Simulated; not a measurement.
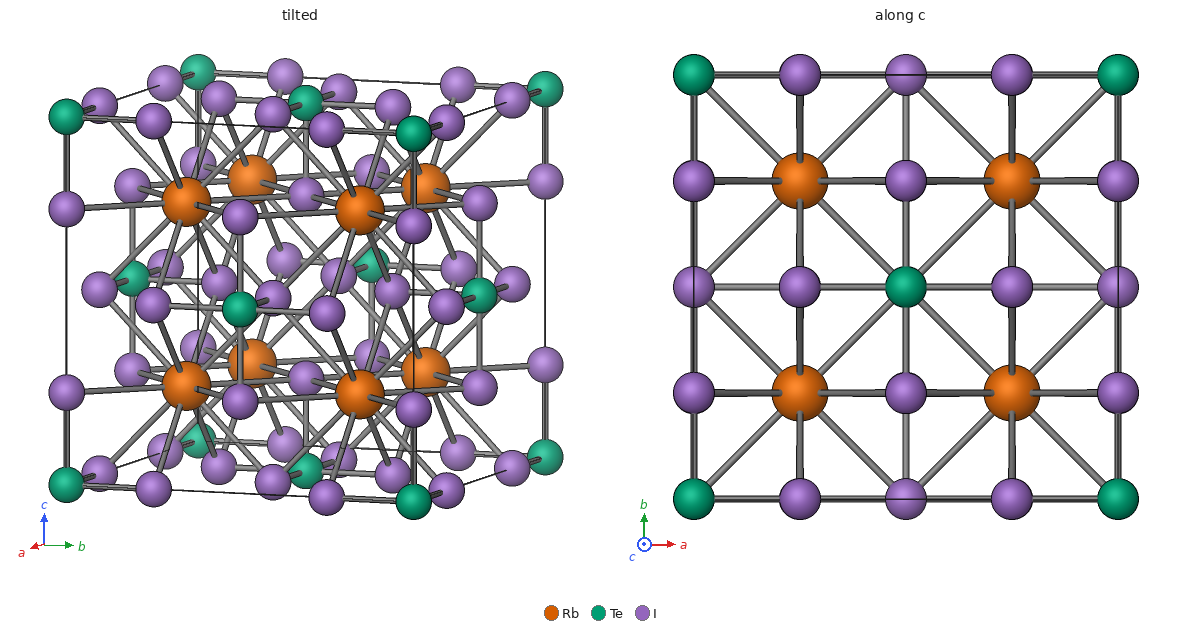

The image is a ball-and-stick drawing of a crystal, viewed slightly off an axis and along the c axis. The parallelepiped is the conventional unit cell.

Rb2TeI6, space group Fm-3m (No. 225), a = 11.770 Å, b = 11.770 Å, c = 11.770 Å, α = 90.00°, β = 90.00°, γ = 90.00°. Provenance: a structure type filled with these elements by a generator (whether the compound takes this form wasn't checked). Earlier steps of the study may have refined or changed the cell and positions. The program was used for an electronic-structure calculation on it.

This one geometry was computed with an electronic-structure code (DFT, plane waves, PAW) at five levels of theory: HSE06, PBE with spin-orbit coupling, PBE, PBE0 and r2SCAN. It was relaxed beforehand with r2SCAN.

### How does the band gap change with the level of theory?

PBE with spin-orbit coupling: a gap of 1.05 eV, indirect; PBE: a gap of 1.27 eV, indirect; r2SCAN: a gap of 1.52 eV, indirect; HSE06: a gap of 1.86 eV, indirect; PBE0: a gap of 2.50 eV, indirect.

### Collect the results in a table.

| level | cutoff (eV) | k-mesh of the run's cell | gap (eV) | pressure (GPa) |
| --- | --- | --- | --- | --- |
| HSE06 | 420 | 2×2×2 | 1.86 | 0.1 |
| PBE with spin-orbit coupling | 420 | 4×4×4 | 1.05 | 0.6 |
| PBE | 420 | 4×4×4 | 1.27 | 0.5 |
| PBE0 | 420 | 2×2×2 | 2.50 | 0.0 |
| r2SCAN | 500 | 4×4×4 | 1.52 | 0.0 |

Gaps are taken on the k-mesh, the band path or extra points of each run.

Cost: 5 timed runs behind this (inputs of 9 atoms) took 24 s to 3.6 min of wall time each (median 2.8 min), on 4 threads (processor not recorded). Among them: r2SCAN single point, 24 s; PBE band structure, 27 s; HSE06 single point, 3.1 min; PBE0 single point, 3.6 min. The times give a sense of scale, and aren't a controlled comparison. The program was a development build.
